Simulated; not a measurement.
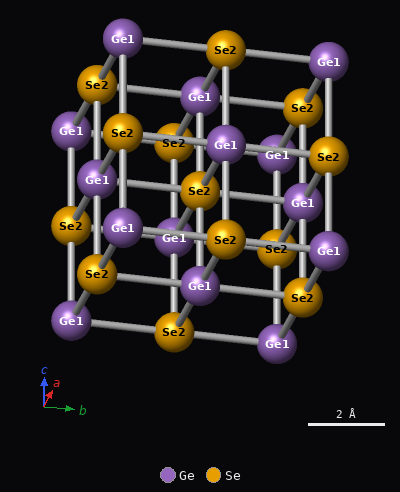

The structure (ball-and-stick view of the cell 4 times as large as that of the calculation, set on its symmetry axes, seen at an oblique angle; atoms are numbered from 1 in the order of the input). An atom can appear more than once, as a periodic image. Near neighbours in the periodic cell (some may lie outside the picture): Ge has 6 Se at 2.80 Å; Se has 6 Ge at 2.80 Å.

# GeSe: one change and its effect

System: GeSe (Fm-3m, 2 atoms in the cell).
Method of run A: DFT LDA, scalar-relativistic, plane waves, PAW, no spin polarisation.

Text and figures count atoms from 1; the logs count them from 0 in places.

### The input, run A
```yaml
crystal:
  lattice:
    - [0.0, 2.7981, 2.7981]
    - [2.7981, 0.0, 2.7981]
    - [2.7981, 2.7981, 0.0]
  atoms:
    - { symbol: Ge, position: [0.0, 0.0, 0.0] }
    - { symbol: Se, position: [0.5, 0.5, 0.5] }
basis:
  ecutwfc: 420
kpoints:
  mp_grid: { grid: [12, 12, 12] }
hamiltonian:
  xc: lda
scf:
  occupations: { method: gaussian, width: 0.02 }
output:
  forces: true
  stress: true
  eigenvalues: true
```

Command:
```bash
dft run input.yaml --threads 1 --pin off --max-ram 1228MiB --backend cpu --events-out ev --progress --plain --runs-dir out
```

Hardware: 1 thread of Arm Neoverse N1, 54 GiB of memory available, shared host.

### Output, shortened to warnings, some set-up lines, iterations and results (run A)
```
Basis set: ecut = 420 eV, 869 PW (Γ)
Symmetry: 48 space group operations
k-points: 72 of 1728
Initial density: superposition of atomic densities (neutral atoms: chi_scale 0, normalization atom), corrected by the library's trained network
[...]
SCF iter   1: F=—  HF=-9599.436707 eV  |F-HF|=—  |Δ(HF+E_count)|=         —  Δρ=4.75e-3  dr2=4.63e-3  ethr=1.77e-3  ⟨swp⟩=6.0  Hψ=6069  notcnv=0
SCF iter   2: F=—  HF=-9599.434453 eV  |F-HF|=—  |Δ(HF+E_count)|=   2.25e-3  Δρ=2.01e-3  dr2=6.86e-4  ethr=1.54e-5  ⟨swp⟩=2.2  Hψ=2547  notcnv=0
SCF iter   3: F=—  HF=-9599.434191 eV  |F-HF|=—  |Δ(HF+E_count)|=   2.62e-4  Δρ=2.23e-4  dr2=1.58e-5  ethr=2.29e-6  ⟨swp⟩=2.0  Hψ=2238  notcnv=0
SCF iter   4: F=—  HF=-9599.434176 eV  |F-HF|=—  |Δ(HF+E_count)|=   1.41e-5  Δρ=1.00e-4  dr2=3.26e-6  ethr=5.27e-8  ⟨swp⟩=2.0  Hψ=2448  notcnv=0
SCF iter   5: F=—  HF=-9599.434176 eV  |F-HF|=—  |Δ(HF+E_count)|=   6.17e-7  Δρ=3.03e-5  dr2=5.00e-7  ethr=1.09e-8  ⟨swp⟩=2.0  Hψ=1728  notcnv=0
SCF iter   6: F=-9599.434175 eV  HF=-9599.434176 eV  |F-HF|=1.19e-7  |Δ(HF+E_count)|=   1.86e-7  Δρ=1.21e-5  dr2=4.32e-8  ethr=3.33e-10  ⟨swp⟩=5.1  Hψ=6126  notcnv=0
SCF 1 converged in 6 iterations: F = -9599.434175 eV  dr2 = 4.32e-8
SCF converged after 6 iterations
Free energy (F): -9599.434175 eV
Harris-Foulkes:  -9599.434176 eV  (|F-HF|=1.19e-7)
Internal energy: -9599.434175 eV  (E = F + TS)
E sigma→0 (E₀):  -9599.434175 eV
Fermi energy:    9.569452 eV
--- Per-component energies (eV) ---
  E_band       = -511.551365
  E_kinetic    = 228.746652
  E_local      = -4536.731164  (includes V_loc(G=0)·N_el)
  E_nonlocal   = -172.635813
  E_hartree    = 2112.710447
  E_xc         = -178.840022
  E_vxc        = -163.469405  (∫ρ·V_xc dr)
  E_paw        = -3762.509339  (= ΣΔE_a)
  E_vpaw       = -92.897151  (= ΣTr[D̂ρ^β])
  E_aug_tail   = -0.000271  (compensation charges beyond the density's cutoff)
  E_ewald      = -3294.300354
  E_core_change = 4.125688  (= ΣΔE_core)
  E_smearing   = -0.000000  (= −TS)
  E_closure    = -0.000000  (closes the sum)
  Σ components = -9599.434175   (vs F -9599.434175, Δ=0.00e0)
--- Forces (eV/Å), atoms counted from 1 ---
  atom   1  Ge    -0.00000000     0.00000000     0.00000000
  atom   2  Se     0.00000000    -0.00000000     0.00000000
  max |Σ_I F_I| component: 1.67e-29 eV/Å
--- Stress (GPa, compression-positive) ---
       -2.774741      -0.000000      -0.000000
        0.000000      -2.774741       0.000000
        0.000000       0.000000      -2.774741
  P = ⅓ Tr σ = -2.7747 GPa (-27.747 kbar)
```

For run B the input was changed thus:
```diff
-  ecutwfc: 420
+  ecutwfc: "33.1 Ry"
```

What does this change do to the results?

The free energy of run B is 0.45 meV per atom lower, which measures how much it depends on this numerical setting. More plane waves can only lower the energy of a fixed Hamiltonian, so the higher cutoff gives the lower value. The SCF takes 7 iterations against 6. The plane waves at Γ go from 869 to 941.

### Output, shortened to warnings, some set-up lines, iterations and results (run B)
```
Basis set: ecut = 450.3484423711014 eV, 941 PW (Γ)
Symmetry: 48 space group operations
k-points: 72 of 1728
Initial density: superposition of atomic densities (neutral atoms: chi_scale 0, normalization atom), corrected by the library's trained network
[...]
SCF iter   1: F=—  HF=-9599.437663 eV  |F-HF|=—  |Δ(HF+E_count)|=         —  Δρ=4.76e-3  dr2=4.67e-3  ethr=1.77e-3  ⟨swp⟩=6.0  Hψ=6077  notcnv=0
SCF iter   2: F=—  HF=-9599.435391 eV  |F-HF|=—  |Δ(HF+E_count)|=   2.27e-3  Δρ=1.94e-3  dr2=7.60e-4  ethr=1.56e-5  ⟨swp⟩=2.6  Hψ=2785  notcnv=0
SCF iter   3: F=—  HF=-9599.435183 eV  |F-HF|=—  |Δ(HF+E_count)|=   2.08e-4  Δρ=7.22e-4  dr2=3.02e-4  ethr=2.53e-6  ⟨swp⟩=2.0  Hψ=2729  notcnv=0
SCF iter   4: F=—  HF=-9599.435076 eV  |F-HF|=—  |Δ(HF+E_count)|=   1.08e-4  Δρ=1.26e-4  dr2=3.52e-6  ethr=1.01e-6  ⟨swp⟩=2.3  Hψ=1946  notcnv=0
SCF iter   5: F=—  HF=-9599.435079 eV  |F-HF|=—  |Δ(HF+E_count)|=   2.90e-6  Δρ=1.10e-4  dr2=2.66e-6  ethr=1.17e-8  ⟨swp⟩=2.0  Hψ=2448  notcnv=0
SCF iter   6: F=—  HF=-9599.435074 eV  |F-HF|=—  |Δ(HF+E_count)|=   4.24e-6  Δρ=3.48e-5  dr2=2.52e-7  ethr=8.86e-9  ⟨swp⟩=2.0  Hψ=2438  notcnv=0
SCF iter   7: F=-9599.435074 eV  HF=-9599.435074 eV  |F-HF|=1.77e-8  |Δ(HF+E_count)|=   3.72e-7  Δρ=5.88e-6  dr2=6.61e-9  ethr=3.33e-10  ⟨swp⟩=5.0  Hψ=5828  notcnv=0
SCF 1 converged in 7 iterations: F = -9599.435074 eV  dr2 = 6.61e-9
SCF converged after 7 iterations
Free energy (F): -9599.435074 eV
Harris-Foulkes:  -9599.435074 eV  (|F-HF|=1.77e-8)
Internal energy: -9599.435074 eV  (E = F + TS)
E sigma→0 (E₀):  -9599.435074 eV
Fermi energy:    9.569250 eV
--- Per-component energies (eV) ---
  E_band       = -511.620312
  E_kinetic    = 228.727589
  E_local      = -4536.804489  (includes V_loc(G=0)·N_el)
  E_nonlocal   = -172.512206
  E_hartree    = 2112.777650
  E_xc         = -178.835425
  E_vxc        = -163.463523  (∫ρ·V_xc dr)
  E_paw        = -3762.613039  (= ΣΔE_a)
  E_vpaw       = -93.127604  (= ΣTr[D̂ρ^β])
  E_aug_tail   = -0.000489  (compensation charges beyond the density's cutoff)
  E_ewald      = -3294.300354
  E_core_change = 4.125688  (= ΣΔE_core)
  E_smearing   = -0.000000  (= −TS)
  E_closure    = -0.000000  (closes the sum)
  Σ components = -9599.435074   (vs F -9599.435074, Δ=0.00e0)
--- Forces (eV/Å), atoms counted from 1 ---
  atom   1  Ge    -0.00000000     0.00000000    -0.00000000
  atom   2  Se     0.00000000    -0.00000000    -0.00000000
  max |Σ_I F_I| component: 2.13e-29 eV/Å
--- Stress (GPa, compression-positive) ---
       -2.774598      -0.000000      -0.000000
        0.000000      -2.774598      -0.000000
        0.000000       0.000000      -2.774598
  P = ⅓ Tr σ = -2.7746 GPa (-27.746 kbar)
```

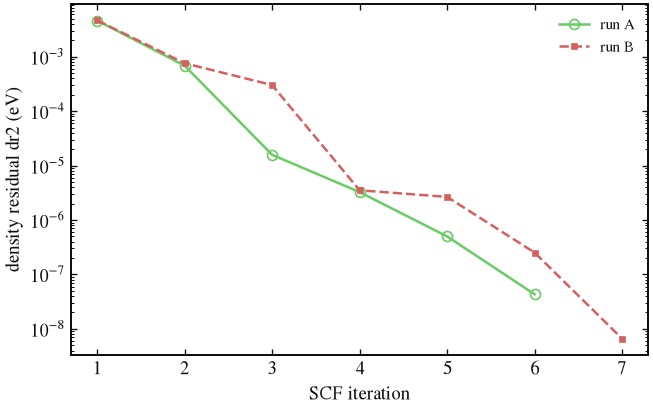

Convergence of the two runs: density residual dr2 against the SCF iteration. Run A takes 6 iterations in all, and run B takes 7.

### The two runs side by side

```tsv
quantity	run A	run B
outcome	converged	converged
free energy per atom (eV)	−4799.7171	−4799.7175
gap on the mesh (eV)	0.20	0.20
pressure (GPa)	−2.77	−2.77
largest force (eV/Å)	0.000	0.000
SCF iterations	6	7
irreducible k-points	72	72
plane waves at Γ	869	941
wall time (shared host)	6.2 s	7 s
```
